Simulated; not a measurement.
Tl (P6/mmm, No. 191): coordinates from a relaxation with DFT PBEsol, scalar-relativistic, plane waves, PAW; the starting structure was generated, so it need not be a known form of this composition.

```
CELL_PARAMETERS angstrom
3.30621 0.00000 0.00000
-1.65310 2.86326 0.00000
0.00000 0.00000 3.14849
ATOMIC_POSITIONS crystal
Tl 0.00000 0.00000 0.00000
```

What will a projected-potential map along [001] show? Computed as the sum of neutral-atom potentials (tabulated electron scattering factors, B = 0.5 Å²) projected along the beam and smoothed by 0.25 Å; brighter is more positive. The display is stretched by a gamma of 0.7; percentages refer to the linear signal.

Answer. The columns repeat on a hexagonal net with a repeat of 3.31 Å (plane group p6mm). All columns are alike (Tl). The shortest distance between visible columns is 3.31 Å in projection. Along the beam the structure repeats every 3.15 Å (by the cell; the image doesn't show it).

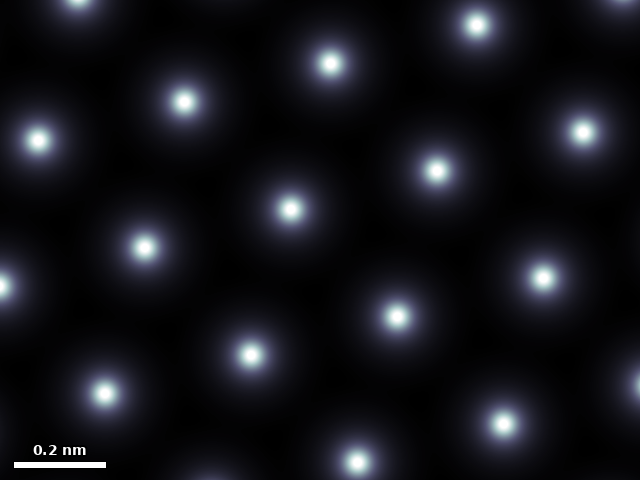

The simulated image.

What mean inner potential do neutral atoms give for this crystal?

Answer. About 19 V (the sum of the forward scattering factors over the cell volume; bonding usually lowers the true value).

The PBEsol cell relaxation behind this needed 20 s (wall time) on one thread (processor not recorded). The program was a development build.
